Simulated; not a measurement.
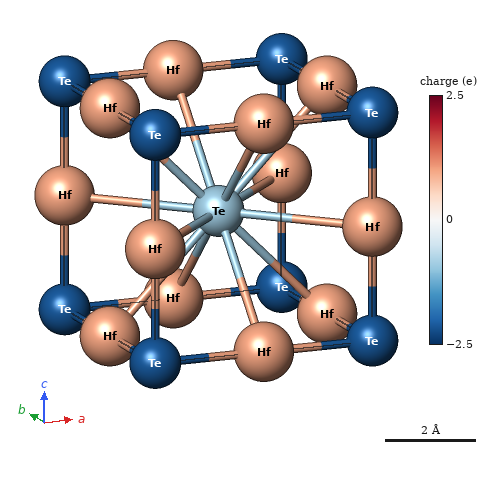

View slightly off an axis, drawn as a ball-and-stick model. The frame is the simulation cell; atoms at its boundary are shown with their periodic copies. The atoms of this Hf₃Te₂ cell are coloured by their Bader charge.

Theory: DFT PBE, scalar-relativistic, plane waves, PAW. Numerical settings: wavefunction cutoff 420 eV, an 8×8×8 k-point grid, Gaussian smearing of 0.1 eV, no spin polarisation.

Question: Which way does the charge move?

Answer: Most positive: Hf; most negative: Te. Charges: about Hf +1.0 e; Te -2.1 to -0.9 e.

Source of the structure: a structure type filled with these elements by a generator (whether the compound takes this form wasn't checked). Earlier steps of the study, as a rule a relaxation of our own, may have changed the cell and positions, so they can lie some per cent off the listed ones. It was the input of a calculation with the program.

Time and hardware: the PBE single point behind this (5 atoms in its input) took 2.3 min (wall time) on one thread of Arm Neoverse V1, with a peak memory of 0.73 GiB. The host was shared, and the program was a development build.
